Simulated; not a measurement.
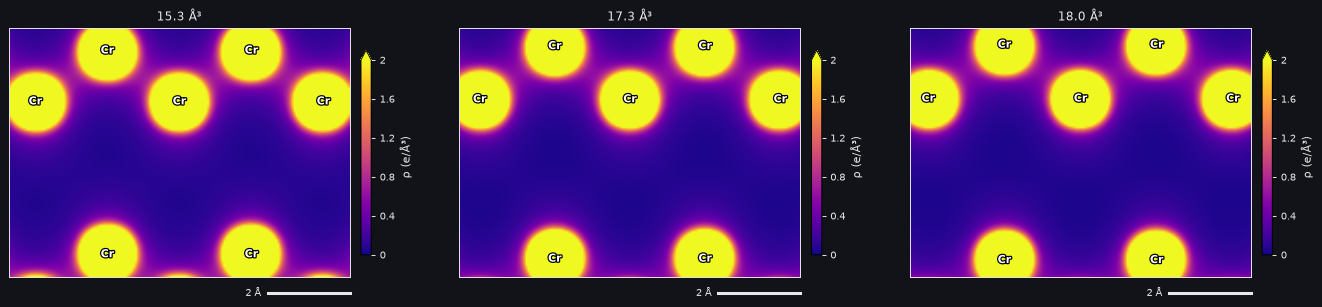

Cr. The valence charge density (pseudo) of cells scaled evenly to different volumes (given per atom above each panel), on the (011̄) plane of each (indices in the axes of the cell below), at one length scale and on one colour scale.

A generated structure, not necessarily the stable one; computed without spin polarisation.

The calculation used an electronic-structure code, DFT, BLYP, plane waves (420 eV) with PAW, scalar-relativistic.

The largest cell:

```
CELL_PARAMETERS angstrom
0.00000 2.68820 2.68820
2.68820 0.00000 2.68820
2.68820 2.68820 0.00000
ATOMIC_POSITIONS crystal
Cr 0.12500 0.12500 0.12500
Cr 0.87500 0.87500 0.87500
```

| volume (Å³/atom) | Cr–Cr contact in the plane (Å) | ρ at its midpoint (e/Å³) | pressure (GPa) | 
| --- | --- | --- | --- |
| 15.26 | 2.148 | 0.691 | 15.0 | 
| 16.65 | 2.211 | ? | ? | 
| 17.34 | 2.242 | 0.597 | 0.0 | 
| 18.04 | 2.271 | 0.572 | −3.3 | 
| 19.43 | 2.328 | 0.523 | −8.3 | 

**Estimate the missing row, and compare with the calculation.**

Over the known rows ln ρ falls by 1.55 per Å of Cr–Cr distance (a least-squares line), which gives 0.627 e/Å³ at 2.211 Å; the calculation gives 0.627 e/Å³. For the pressure, a straight line in volume between the neighbouring rows gives 5.0 GPa; the calculation gives 4.1, lower because pressure rises ever faster on compression.

Time and hardware: 5 timed runs behind this (BLYP equation of state; inputs of 2 atoms) needed 0.87 to 1 s of wall time each (median 0.9 s), on 2 threads of Intel Xeon 6975P-C (Granite Rapids). Launch command: `dft run input.yaml --threads 2 --pin off --max-ram 5120MiB --backend cpu --events-out ev --progress --plain --runs-dir out`. The hosts were shared, so the times are rough. The program was a development build.
